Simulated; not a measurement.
# AgAu (P4/mmm) in the unnamed code: notebook

One crystal, AgAu, is run at these levels: HSE06, HSE03, HSEsol; tasks: band structure.

All numbers are computed with the unnamed code; they aren't measurements. Logs are shortened: lines on timing, memory, paths and dates and some standing lists are left out, and cuts for length are marked.

## 1. The structure

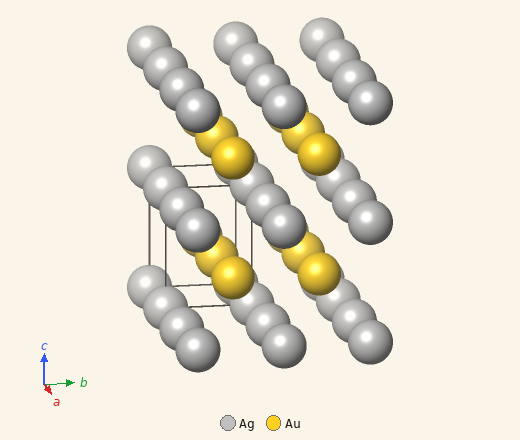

The structure, seen slightly off an axis (silver light grey, gold amber).

The cell was built by a generator and needn't be a form met in nature.

## 2. Band structure, HSE06

input

```
crystal:
  lattice:
    - [3.05738032, 0.0, 0.0]
    - [0.0, 3.05738032, 0.0]
    - [0.0, 0.0, 4.29529298]
  atoms:
    - { symbol: Ag, position: [0.0, 0.0, 0.0] }
    - { symbol: Au, position: [0.5, 0.5, 0.5] }
hamiltonian:
  xc: hse06
  pseudopotentials: { kind: paw }
kpoints:
  mp_grid: { grid: [5, 5, 3] }
  band_path:
    path:
      - [[0.0, 0.0, 0.0], [0.0, 0.5, 0.0], [0.5, 0.5, 0.0], [0.0, 0.0, 0.0], [0.0, 0.0, 0.5], [0.0, 0.5, 0.5], [0.5, 0.5, 0.5], [0.0, 0.0, 0.5]]
      - [[0.0, 0.5, 0.0], [0.0, 0.5, 0.5]]
      - [[0.5, 0.5, 0.0], [0.5, 0.5, 0.5]]
    npoints: 4
scf:
  occupations: { method: fermi_dirac, width: 0.05 }
  n_extra_bands: 6
output:
  forces: true
  stress: true
  eigenvalues: true
  fatbands: false
  write_density: true
  write_potential: true
  elf: true
  volumetric_format: npy
```

Potentials or basis: unnamed-code PAW.

Log:

```text
[... 2 lines left out ...]
scf.n_extra_bands = 6 over 19 filled bands (N_el = 38.0): the run solves 25 bands
GPUs: using 1 of 1 available (devices: 1).
Engine: dft, x86_64-unknown-linux-gnu
Pseudopotentials: kind: paw
Pseudopotential: Ag, paw, valence charge 19, recommended cutoff 420 eV (normal), Ag.paw
Pseudopotential: Au, paw, valence charge 19, recommended cutoff 420 eV (normal), Au.paw
Functional definition: HSE06
  parameter a = 0.25
  parameter omega = 0.11/bohr
  exchange = pbe_x - a*pbe_x_sr(omega) + a*exact_x_sr(omega)
  correlation = pbe_c
device memory: the entry about to start is reckoned to put 0.5 GiB on a device that reports 58.7 GiB free (of which the cap on the GPU budget leaves the run 18.0 GiB)
GPU FFT provider: cuFFT
GPU libraries: cuBLAS 13.8.2, cuFFT 12.4.0, cuSOLVER 12.3.4
Crystal: 2 atoms, lattice volume = 40.151 Å³
Basis set: ecut = 420 eV, 783 PW (Γ), exchange–correlation on 48×48×60 points (8 copies of the dense FFT grid, shifted against one another)
Bands: 25, of which v1, the nominal top of the filled ones, is band 19 counted from 1 (18 counted from 0)
Symmetry: 16 space group operations
Space group: P4/mmm (ITA 123), of the structure as read, at distance tolerance 3.4e-5 Å
k-points: 12 of 75
Non-local potential: Ag, projectors of the file, l = 0: 3, l = 1: 2, l = 2: 2, l = 3: 1
Non-local potential: Au, projectors of the file, l = 0: 3, l = 1: 2, l = 2: 2, l = 3: 1
PAW form: soft (Blöchl's): semilocal exchange-correlation on the pseudo side does not see the compensation charge
PAW frozen core: Ag, regenerated for the run's functional, and the local potential with it (the file was generated under x = pbe(κ = 0.804, μ = 0.2195149727645171), c = pbe(β = 0.06672455060314922))
PAW frozen core: Au, regenerated for the run's functional, and the local potential with it (the file was generated under x = pbe(κ = 0.804, μ = 0.2195149727645171), c = pbe(β = 0.06672455060314922))
PAW one-centre angular grid: Ag, 590 points (default); XC on 96 Gauss nodes
PAW one-centre angular grid: Au, 590 points (default); XC on 64 Gauss nodes
Initial density: superposition of atomic densities (neutral atoms: chi_scale 0, normalization atom), corrected by the library's trained network
Initial wavefunctions: pseudopotential atomic-orbital guess
GPU buffer pool allocated for 17280 grid points (all kernels)
GPU transforms: local potential and band sums: pruned to the plane-wave sphere, on 24×24×30
Functional: x = pbe(κ = 0.804, μ = 0.2195149727645171), c = pbe(β = 0.06672455060314922), warm-up for x = pbe(κ = 0.804, μ = 0.2195149727645171) + 0.25 (exact − pbe) at short range (hse, ω = 0.20786987370883472 Å⁻¹), c = pbe(β = 0.06672455060314922); HSE06 as pw.x's `hse` composes it (authors' and Libxc's form: `xc: wpbeh`)
SCF iter   1: F=—  HF=-20739.925295 eV  |F-HF|=—  |Δ(HF+E_count)|=         —  Δρ=4.08e-3  dr2=5.77e-3  ethr=1.77e-3  ⟨swp⟩=8.3  Hψ=1247  notcnv=0
preconditioner: auto → none  [insulator: Δε(μ)=0.878 eV  Ē_g=11.962 eV  σ=0.050 eV  W_gap=0.74  n_scr=14 (ndim 8)  ℏωp=27.5 eV  f_vac=0.000  D(μ)=0.87/eV (n_scr^D=2)]
iter 2 solved again at ethr=1.85e-7 eV; its pass at ethr=1.52e-5 eV (dr2=7.02e-5 eV) is discarded
SCF iter   2: F=—  HF=-20739.923875 eV  |F-HF|=—  |Δ(HF+E_count)|=   1.42e-3  Δρ=6.25e-4  dr2=6.99e-5  ethr=1.85e-7  ⟨swp⟩=3.2  Hψ=1327  notcnv=0  defer=2
SCF iter   3: F=—  HF=-20739.923922 eV  |F-HF|=—  |Δ(HF+E_count)|=   4.77e-5  Δρ=2.66e-4  dr2=8.77e-6  ethr=1.84e-7  ⟨swp⟩=3.2  Hψ=562  notcnv=0  defer=1
SCF iter   4: F=—  HF=-20739.923941 eV  |F-HF|=—  |Δ(HF+E_count)|=   1.84e-5  Δρ=5.68e-5  dr2=6.62e-7  ethr=2.31e-8  ⟨swp⟩=3.0  Hψ=664  notcnv=0
SCF iter   5: F=—  HF=-20739.923941 eV  |F-HF|=—  |Δ(HF+E_count)|=   3.09e-7  Δρ=1.07e-5  dr2=1.93e-8  ethr=1.74e-9  ⟨swp⟩=3.0  Hψ=653  notcnv=0
SCF iter   6: F=-20739.923941 eV  HF=-20739.923941 eV  |F-HF|=3.64e-12  |Δ(HF+E_count)|=   2.47e-8  Δρ=1.29e-6  dr2=3.77e-10  ethr=5.07e-11  ⟨swp⟩=3.0  Hψ=643  notcnv=0
SCF 1 converged in 6 iterations: F = -20739.923941 eV  dr2 = 3.77e-10
device memory: the entry about to start is reckoned to put 1.1 GiB on a device that reports 70.5 GiB free (of which the cap on the GPU budget leaves the run 18.0 GiB)
GPU FFT provider: cuFFT
GPU libraries: cuBLAS 13.8.2, cuFFT 12.4.0, cuSOLVER 12.3.4
[... 2 lines left out ...]
GPU buffer pool allocated for 17280 grid points (all kernels)
GPU transforms: local potential and band sums: pruned to the plane-wave sphere, on 24×24×30
Functional: x = pbe(κ = 0.804, μ = 0.2195149727645171) + 0.25 (exact − pbe) at short range (hse, ω = 0.20786987370883472 Å⁻¹), c = pbe(β = 0.06672455060314922); HSE06 as pw.x's `hse` composes it (authors' and Libxc's form: `xc: wpbeh`)
Exchange kernel: α = 0.2500, screened, ω = 0.2079 Å⁻¹, Wigner–Seitz truncation, v(0) = 1019.6280 eV·Å³, q-mesh 5×5×3, nearest image of the exchange supercell L = 12.89 Å, pair-density grid 15×15×20, without the augmentation charges, whose exchange is taken in its separable form by FFT convolution over the k-point mesh (sized by the pseudopotential files, 24×24×30 at the most), smooth part of the exact exchange by density-matrix convolution in up to 1.33 GiB of GPU memory as planned if the GPU has room (build and FFT work areas not counted)
Frozen-core exchange: fock
[... 7 lines left out ...]
SCF 2 stopped early in 5 iterations: F = -20746.087040 eV  dr2 = 1.62e-6
hybrid outer 1: dexx = +1.088e-2 eV, tail = 4.38e-5 eV
GPU FFT provider: cuFFT
GPU libraries: cuBLAS 13.8.2, cuFFT 12.4.0, cuSOLVER 12.3.4
GPU buffer pool allocated for 17280 grid points (all kernels)
GPU transforms: local potential and band sums: pruned to the plane-wave sphere, on 24×24×30
Exchange kernel: α = 0.2500, screened, ω = 0.2079 Å⁻¹, Wigner–Seitz truncation, v(0) = 1019.6280 eV·Å³, q-mesh 5×5×3, nearest image of the exchange supercell L = 12.89 Å, pair-density grid 15×15×20, without the augmentation charges, whose exchange is taken in its separable form by FFT convolution over the k-point mesh (sized by the pseudopotential files, 24×24×30 at the most), smooth part of the exact exchange by density-matrix convolution in up to 1.33 GiB of GPU memory as planned if the GPU has room (build and FFT work areas not counted)
Frozen-core exchange: fock
[... 5 lines left out ...]
SCF 3 converged in 4 iterations: F = -20746.087314 eV  dr2 = 7.19e-9
  Residual-converged pass: ⟨swp⟩=2.0  Hψ=517  notcnv=0  max |occ|·‖R‖ = 1.8e-6 eV (tolerance 2.4e-6 eV)  dr2=7.18e-9  dr2_onsite=3.13e-9  max |Δocc| = 7.3e-15
hybrid outer 2: dexx = +5.776e-7 eV, tail = 4.49e-8 eV, Δε = 3.46e-3 eV (about 1.20e-4 eV left of the loop's levels)
device memory: the entry about to start is reckoned to put 0.4 GiB on a device that reports 70.5 GiB free (of which the cap on the GPU budget leaves the run 18.0 GiB)
NSCF: frozen V_eff on 39 k-points, pencils in batches of 32, up to order 112
hybrid SCF converged: 2 outer / 9 inner (+6 warm-up), last move |dexx| = 5.78e-7 eV, tail = 4.49e-8 eV
Stability not checked: this state was not tested for a lower state beside it, because the functional holds exact exchange (a hybrid, or Hartree-Fock), whose exchange loop this test does not read (fock_operator; see scf.lower_state_search)
Free energy (F): -20746.087314 eV
Frozen-core exchange: fock
Harris-Foulkes:  -20746.087314 eV  (|F-HF|=6.11e-10)
Internal energy: -20746.083294 eV  (E = F + TS)
E sigma→0 (E₀):  -20746.085304 eV
Entropy (-TS):   -0.004020 eV (-2.010 meV/atom)
Fermi energy:    14.509364 eV
--- Per-component energies (eV) ---
  E_band       = -655.933241
  E_kinetic    = 1131.200229
  E_local      = -4404.771615  (includes V_loc(G=0)·N_el)
  E_nonlocal   = 158.621124
  E_hartree    = 1923.160889
  E_xc         = -327.509731
  E_vxc        = -401.068536  (∫ρ·V_xc dr)
  E_exx        = -150.576895  (= α·E_x^exact, valence–valence)
  E_paw        = -13549.418752  (= ΣΔE_a)
  E_vpaw       = -685.082946  (= ΣTr[D̂ρ^β])
  E_aug_tail   = 0.001727  (compensation charges beyond the density's cutoff)
  E_ewald      = -5524.306381
  E_core_change = -2.483888  (= ΣΔE_core)
  E_smearing   = -0.004020  (= −TS)
  E_closure    = -0.000000  (closes the sum)
  Σ components = -20746.087314   (vs F -20746.087314, Δ=-3.64e-12)
--- Forces (eV/Å), atoms counted from 1 ---
  atom   1  Ag     0.00000000     0.00000000     0.00000000
  atom   2  Au     0.00000000     0.00000000     0.00000000
  max |Σ_I F_I| component: 3.16e-29 eV/Å
--- Stress (GPa, compression-positive) ---
      -10.866408       0.000000       0.000000
        0.000000     -10.866408       0.000000
        0.000000       0.000000      -9.400903
  P = ⅓ Tr σ = -10.3779 GPa (-103.779 kbar)
--- Band table (eV; the first three rows and the last of 12) ---
  k-point 0: bands = ["-94.4926", "-81.4530", "-44.7196", "-44.6524", "-44.6524", "-43.6051", "-43.6035", "-43.6035", "6.6759", "8.2317", "8.3269", "9.6843", "9.6843", "9.7819", "10.4898", "10.7472", "11.7845", "11.9167", "11.9167", "16.9705", "21.1829", "25.5260", "25.5260", "30.8555", "31.2705"]
  k-point 1: bands = ["-94.4926", "-81.4530", "-44.7164", "-44.6518", "-44.6518", "-43.6072", "-43.6037", "-43.6037", "7.7077", "8.6471", "8.6757", "9.4000", "10.0418", "10.0418", "10.4735", "10.5826", "11.3278", "11.3278", "11.6747", "12.7159", "27.0170", "27.4008", "27.4008", "30.8923", "31.0683"]
  k-point 2: bands = ["-94.4920", "-81.4520", "-44.7172", "-44.6769", "-44.6507", "-43.6216", "-43.6050", "-43.6026", "7.5026", "8.5047", "8.8069", "9.5168", "9.8676", "10.0173", "10.3239", "10.8768", "10.9645", "11.4069", "11.7470", "18.8032", "20.6907", "22.4459", "26.8523", "30.1994", "30.5125"]
[... 1 line left out ...]
```

Wall time 20 s (1 × NVIDIA H100 80GB HBM3 with 2 threads of AMD EPYC 7R13 (Zen 3), shared host); peak memory 1.7 GiB.

Results:

```
Free energy            : -20746.0873 eV
Pressure               : -10.4 GPa
Band gap on the k mesh : none (metal or under the smearing width)
```

Levels at the corners of the path, in eV from the Fermi level:
```tsv
point	band 17	band 18	band 19	band 20	band 21	band 22
Γ	-2.72	-2.59	-2.59	2.46	6.67	11.02
X	-3.75	-3.26	-0.36	-0.10	9.32	9.45
M	-2.67	-1.99	2.37	2.37	5.30	7.68
Γ	-2.72	-2.59	-2.59	2.46	6.67	11.02
Z	-3.48	-3.47	-3.47	-2.88	14.57	14.57
R	-2.72	-2.56	0.40	0.51	2.55	4.67
A	-3.33	-1.99	5.32	6.24	6.24	7.22
Z	-3.48	-3.47	-3.47	-2.88	14.57	14.57
X	-3.75	-3.26	-0.36	-0.10	9.32	9.45
R	-2.72	-2.56	0.40	0.51	2.55	4.67
M	-2.67	-1.99	2.37	2.37	5.30	7.68
A	-3.33	-1.99	5.32	6.24	6.24	7.22
```

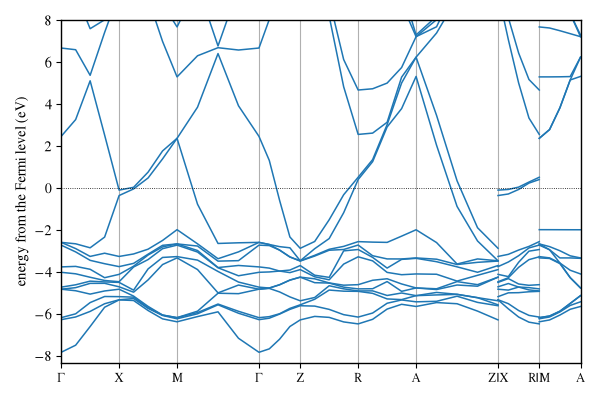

Bands along the path. Deeper bands lie below the picture.

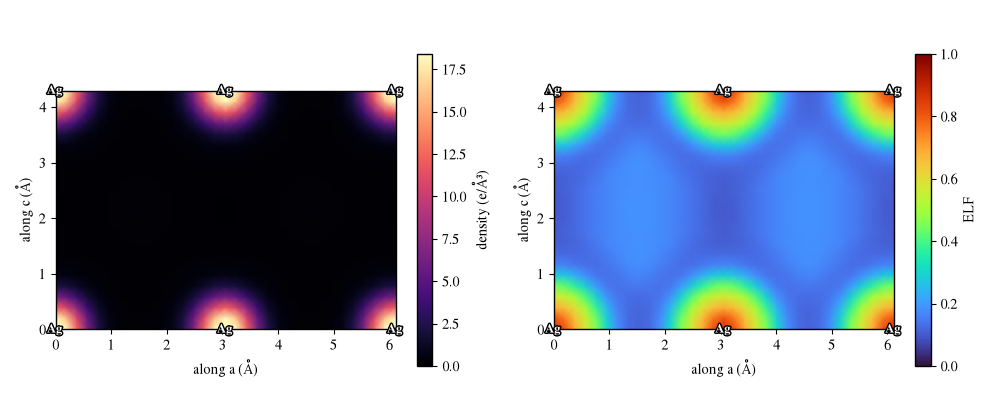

Density (left) and ELF (right) in the ac plane at y = 0.000 (fractional), which holds Ag. Only atoms in the plane are labelled; the density scale stops at 18.41 e/Å³. Both are smooth pseudo-fields of the valence electrons: close to the nuclei they are not physical.

Caveat: the k mesh is coarse (spacing up to 0.49 Å⁻¹), so the values aren't converged, least of all with exact exchange; spin-orbit coupling is left out, which moves the levels of the heavy elements; the PAW data sets come from PBE, with cores solved anew for the run's functional, which leaves a small shift of forces and pressure; the thresholds are loose for stress.

## 3. Band structure, HSE03

Edit input of step 2 so:

```diff
@@ -9,3 +9,3 @@
 hamiltonian:
-  xc: hse06
+  xc: { exchange: pbe, correlation: pbe, exx: { coeff: 0.25, omega: 0.3 } }
   pseudopotentials: { kind: paw }
@@ -27,5 +27 @@
   fatbands: false
-  write_density: true
-  write_potential: true
-  elf: true
-  volumetric_format: npy
```

Potentials or basis: unnamed-code PAW.

Wall time 29 s (1 × NVIDIA H100 80GB HBM3 with 2 threads of AMD EPYC 7R13 (Zen 3), shared host); peak memory 1.7 GiB.

The run converged. Its results:

```
Free energy            : -20746.0536 eV
Pressure               : -10.2 GPa
Band gap on the k mesh : none (metal or under the smearing width)
```

Stress tensor (GPa, compression positive):
```
-10.63   0.00   0.00
  0.00 -10.63   0.00
  0.00   0.00  -9.23
```

Levels at the corners of the path, in eV from the Fermi level:
| point | band 15 | band 16 | band 17 | band 18 | band 19 | band 20 | band 21 | band 22 | band 23 | band 24 |
| --- | --- | --- | --- | --- | --- | --- | --- | --- | --- | --- |
| Γ | -3.87 | -3.61 | -2.59 | -2.46 | -2.46 | 2.41 | 6.54 | 10.87 | 10.87 | 16.21 |
| X | -4.32 | -3.97 | -3.60 | -3.12 | -0.34 | -0.09 | 9.17 | 9.30 | 9.48 | 10.57 |
| M | -2.59 | -2.54 | -2.54 | -1.87 | 2.31 | 2.31 | 5.17 | 7.53 | 10.98 | 10.98 |
| Γ | -3.87 | -3.61 | -2.59 | -2.46 | -2.46 | 2.41 | 6.54 | 10.87 | 10.87 | 16.21 |
| Z | -3.74 | -3.56 | -3.36 | -3.33 | -3.33 | -2.73 | 14.41 | 14.41 | 15.08 | 15.08 |
| R | -3.14 | -2.80 | -2.59 | -2.43 | 0.41 | 0.50 | 2.48 | 4.55 | 15.50 | 15.53 |
| A | -3.95 | -3.21 | -3.20 | -1.87 | 5.17 | 6.12 | 6.12 | 7.08 | 7.08 | 7.14 |
| Z | -3.74 | -3.56 | -3.36 | -3.33 | -3.33 | -2.73 | 14.41 | 14.41 | 15.08 | 15.08 |
| X | -4.32 | -3.97 | -3.60 | -3.12 | -0.34 | -0.09 | 9.17 | 9.30 | 9.48 | 10.57 |
| R | -3.14 | -2.80 | -2.59 | -2.43 | 0.41 | 0.50 | 2.48 | 4.55 | 15.50 | 15.53 |
| M | -2.59 | -2.54 | -2.54 | -1.87 | 2.31 | 2.31 | 5.17 | 7.53 | 10.98 | 10.98 |
| A | -3.95 | -3.21 | -3.20 | -1.87 | 5.17 | 6.12 | 6.12 | 7.08 | 7.08 | 7.14 |

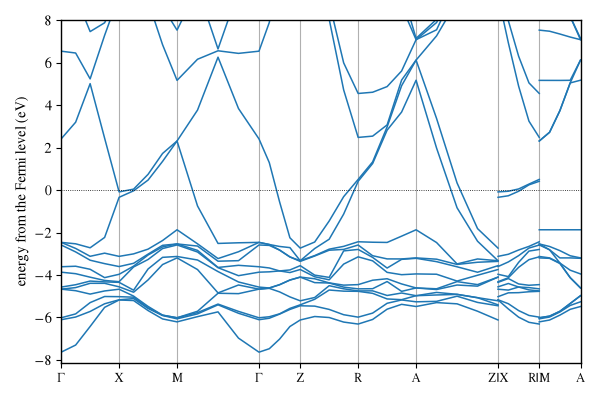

Bands along the path. Deeper bands lie below the picture.

Caveat: the k mesh is coarse (spacing up to 0.49 Å⁻¹), so the values aren't converged, least of all with exact exchange; spin-orbit coupling is left out, which moves the levels of the heavy elements; the PAW data sets come from PBE, with cores solved anew for the run's functional, which leaves a small shift of forces and pressure; the thresholds are loose for stress.

## 4. Band structure, HSEsol

Edit input of step 3 so:

```diff
@@ -9,3 +9,6 @@
 hamiltonian:
-  xc: { exchange: pbe, correlation: pbe, exx: { coeff: 0.25, omega: 0.3 } }
+  xc:
+    exchange: hjs_pbesol
+    correlation: pbesol
+    exx: { coeff: 0.25, omega: 0.207 }
   pseudopotentials: { kind: paw }
```

Run time: 44 s. Hardware: 1 × NVIDIA H100 80GB HBM3 with 2 threads of AMD EPYC 7R13 (Zen 3), shared host; peak memory 1.8 GiB.

The run converged. Its results:

```yaml
Free_energy: -20590.5296 eV
Pressure: -14.4 GPa
Band_gap_on_the_k_mesh: none (metal or under the smearing width)
```

Stress tensor (GPa, compression positive):
```
-14.90   0.00   0.00
  0.00 -14.90   0.00
  0.00   0.00 -13.44
```

Levels at the corners of the path, in eV from the Fermi level:
```tsv
point	band 16	band 17	band 18	band 19	band 20	band 21	band 22	band 23
Γ	-3.70	-2.66	-2.53	-2.53	2.45	6.68	11.00	11.00
X	-4.05	-3.69	-3.21	-0.34	-0.07	9.32	9.47	9.62
M	-2.60	-2.60	-1.93	2.36	2.36	5.32	7.67	11.10
Γ	-3.70	-2.66	-2.53	-2.53	2.45	6.68	11.00	11.00
Z	-3.66	-3.48	-3.42	-3.42	-2.82	14.58	14.58	15.23
R	-2.87	-2.66	-2.49	0.40	0.50	2.59	4.67	15.64
A	-3.30	-3.26	-1.93	5.33	6.25	6.25	7.21	7.21
Z	-3.66	-3.48	-3.42	-3.42	-2.82	14.58	14.58	15.23
X	-4.05	-3.69	-3.21	-0.34	-0.07	9.32	9.47	9.62
R	-2.87	-2.66	-2.49	0.40	0.50	2.59	4.67	15.64
M	-2.60	-2.60	-1.93	2.36	2.36	5.32	7.67	11.10
A	-3.30	-3.26	-1.93	5.33	6.25	6.25	7.21	7.21
```

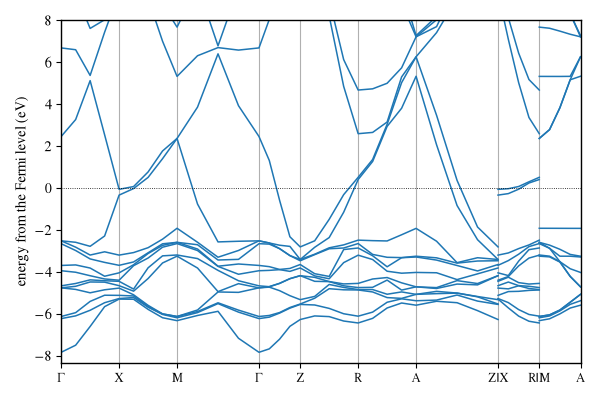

Bands along the path. Deeper bands lie below the picture.

Caveat: the k mesh is coarse (spacing up to 0.49 Å⁻¹), so the values aren't converged, least of all with exact exchange; spin-orbit coupling is left out, which moves the levels of the heavy elements; the PAW data sets come from PBE, with cores solved anew for the run's functional, which leaves a small shift of forces and pressure; the thresholds are loose for stress.

## 5. Overview

```tsv
level	gap on the mesh (eV)	pressure (GPa)
HSE06	none	-10.4
HSE03	none	-10.2
HSEsol	none	-14.4
```

Alike in all rows: task band structure; potentials or basis unnamed-code PAW; no spin polarisation; cell as given; k mesh 5 × 5 × 3; cutoff (eV) 420; smearing fermi-dirac 0.05 eV; the mesh is coarse, so values aren't converged.

Caveats: all runs use coarse meshes; spin-orbit coupling is left out, which moves the levels of the heavy elements; the PAW data sets come from PBE, with cores solved anew for the run's functional, which leaves a small shift of forces and pressure; the thresholds are loose for stress.

Absolute energies hang on the potentials; compare differences alone.
